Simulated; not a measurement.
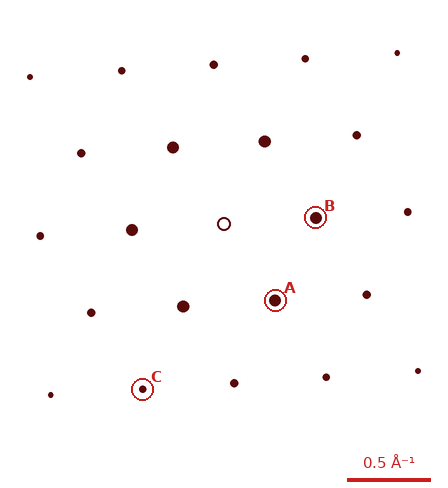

Computed electron diffraction pattern, 100 kV, single scattering only, B = 1 Å². The zone axis points towards the electron source and the pattern is seen from the source side.

Crystal: Ni, space group Fd-3m (No. 227), a = 5.100 Å. Structure: the geometry relaxed with DFT, PBE, plane waves (420 eV) with PAW, scalar-relativistic; the starting structure was generated, so it need not be a known form of this composition.

```json
{"atom": "Ni", "site": "8b", "symmetry": "-43m", "x": "0.2500", "y": "0.2500", "z": "0.7500"}
```

Spot A is indexed -2 0 2 and spot B 0 -2 2.

Index the other marked spot.

Answer. C = 2A − 2B = -4 4 0 (d = 0.902 Å).

Give [uvw].

Answer. The cross product of A and B is parallel to [111]; every spot obeys hu + kv + lw = 0.

What are the spacings of A and B and the angle between them?

Answer. d(A) = 1.803 Å, d(B) = 1.803 Å, and the angle is 60.0°.

Run time: the PBE relaxation behind this (2 atoms in its input) took 1.9 min of wall time on one thread (processor not recorded). The program was a development build.
